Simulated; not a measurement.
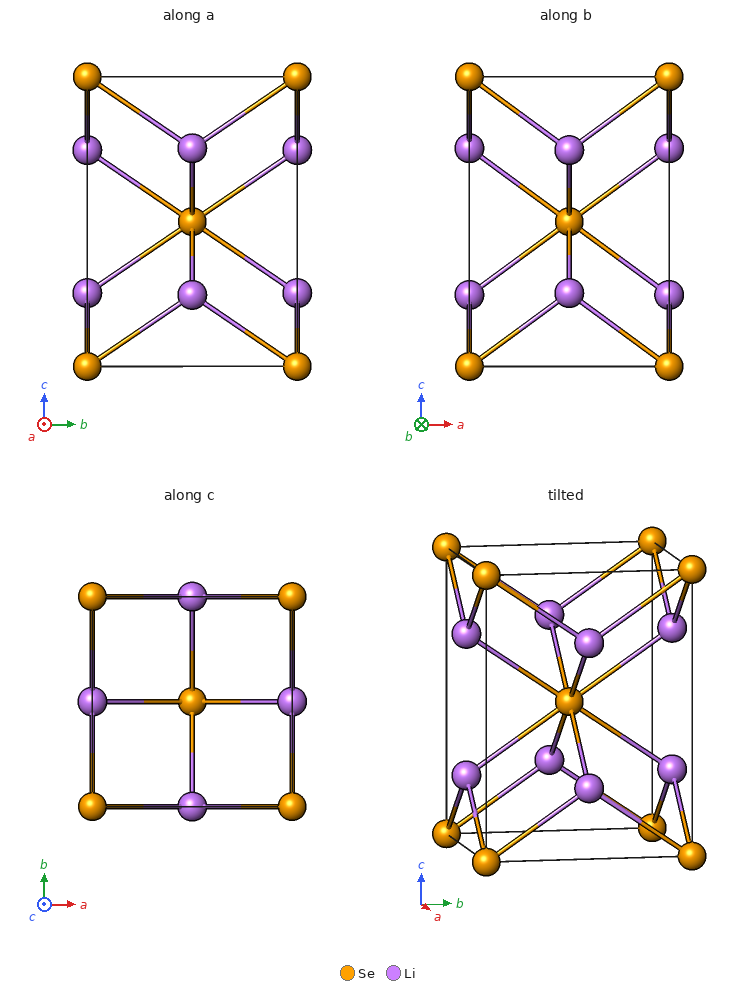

Crystal structure, ball-and-stick style, seen along the a axis, along the b axis, along the c axis and slightly off an axis. One conventional unit cell is framed, with atoms on its boundary repeated.

Lattice parameters: a = 4.128 Å, b = 4.339 Å, c = 5.987 Å, α = 90.00°, β = 90.00°, γ = 90.00°. Put a along x and b in the xy plane.

Question: Write down what is shown as a POSCAR file, with free fractional coordinates to two decimals.

Answer:
```
Se Li
1.0
     4.128    0.000    0.000
     0.000    4.339    0.000
     0.000    0.000    5.987
Se Li
2 4
Direct
  0.00 0.00 0.00
  0.50 0.50 0.50
  0.00 0.50 0.25
  0.00 0.50 0.75
  0.50 0.00 0.75
  0.50 0.00 0.25
```

Starting structure: a structure type filled with these elements by a generator (whether the compound takes this form wasn't checked). The cell was then strained or its atoms displaced on purpose. It went into a calculation with the program.

Run time: the HSE06 single point behind this (3 atoms in its input) needed 94 s on 2 threads of Arm Neoverse V1. The command was `dft run input.yaml --threads 2 --pin off --max-ram 2211MiB --backend cpu --events-out ev --progress --plain --runs-dir out`. The host was shared with other jobs. The program was a development build.
